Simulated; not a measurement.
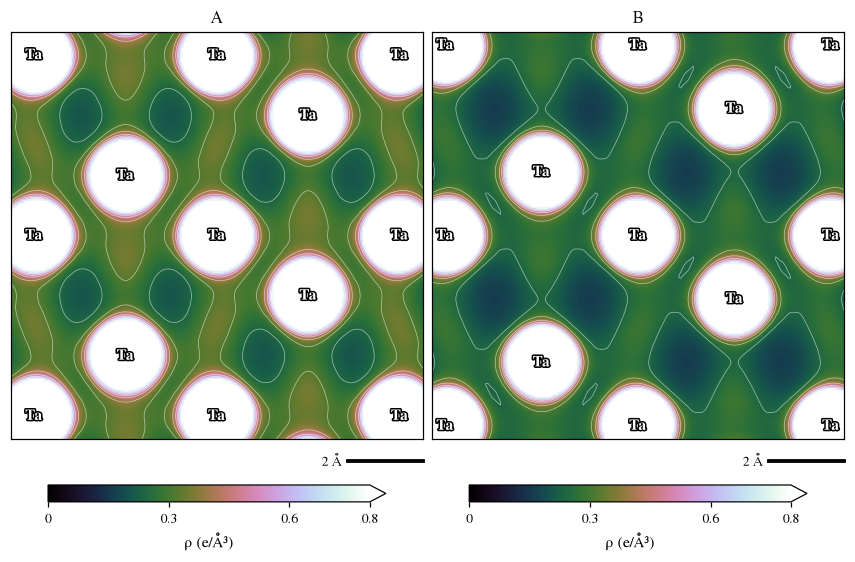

Ta. The valence charge density (pseudo) of two cells that differ in size, on the (110) plane of each (indices in the axes of the calculation cell), at one length scale and on one colour scale: B has 19.1 Å³ an atom and A 16.3.

Theory: DFT, LDA (PW92), plane waves (420 eV) with PAW, scalar-relativistic.

The density is the valence pseudo-density of a PAW calculation; it isn't the true density close to the nuclei.

The larger cell:

```
Ta
1.0
     2.93079    0.00000    0.00000
    -1.46539    2.53814    0.00000
     0.00000    0.00000   10.28820
Ta
4
Direct
  0.00000 0.00000 0.00000
  0.00000 0.00000 0.50000
  0.33333 0.66667 0.25000
  0.66667 0.33333 0.75000
```

The smaller cell: a = 2.778 Å, b = 2.778 Å, c = 9.753 Å, α = 90.00°, β = 90.00°, γ = 120.00°.

> What does the compression do to the bonding and the properties?

From the larger cell to the smaller, one Ta–Ta contact goes from 3.08 to 2.92 Å, and the density at its midpoint from 0.24 to 0.29 e/Å³; the pressure goes from −14 to 20 GPa.

Timing: of two timed runs behind this (inputs of 4 atoms), the shorter took 2.6 s of wall time and the longer 2.9 s, on 2 threads (processor not recorded). The program was a development build.
